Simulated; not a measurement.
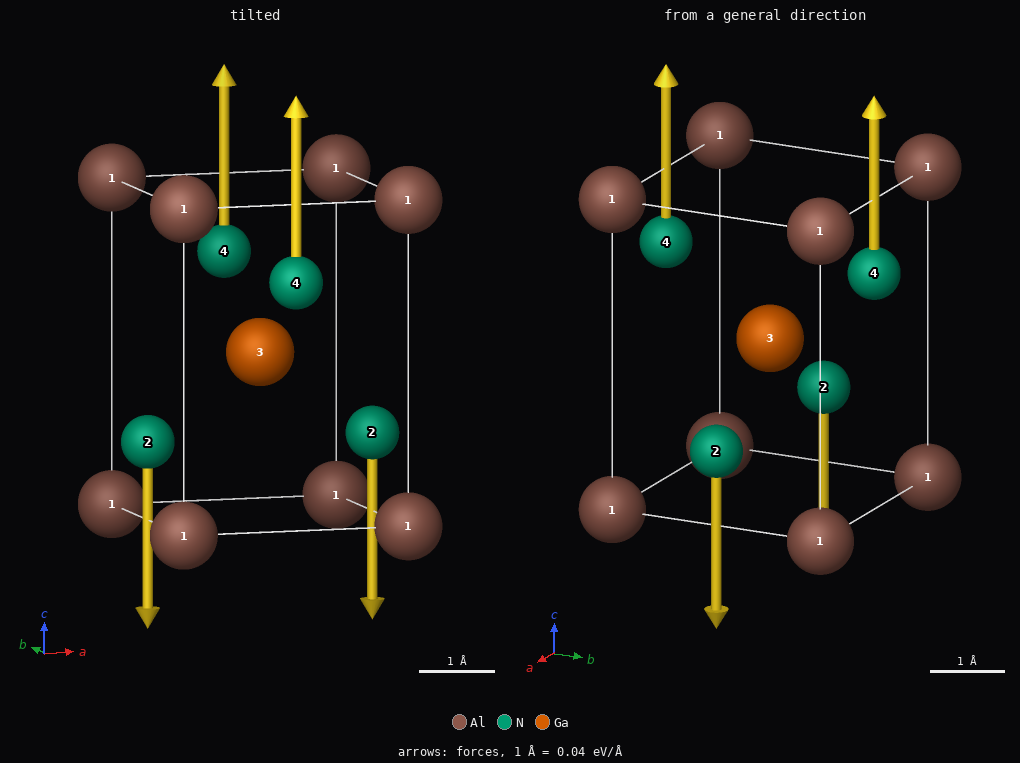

Structure drawing (spheres-only), viewed slightly off an axis and from a general direction. The edges of the simulation cell are marked. The arrows are the computed forces on the atoms.

System: AlGaN$_{2}$. Run with DFT, PBE, plane waves, PAW and these settings: a 420 eV plane-wave basis, an 8×8×6 sampling of the Brillouin zone, Fermi-Dirac smearing of 0.02 eV, no spin polarisation.

Are the atoms in equilibrium?

No. The atoms still feel forces of up to about 0.088 eV/Å, above a usual threshold of 0.01 to 0.03 eV/Å.

Which atom feels the largest force?

N2 and N4, about 0.088 eV/Å.

The structure comes from a structure type filled with these elements by a generator (whether the compound takes this form wasn't checked). The cell was then strained or its atoms displaced on purpose. It went into a calculation with the program.

The PBE single point behind this (4 atoms in its input) took 1.6 s (wall time) on 4 threads (processor not recorded). The command was `dft run input.yaml --threads 4 --pin off --max-ram 3686MiB --backend cpu --events-out ev --progress --plain --runs-dir out`. The program was a development build.
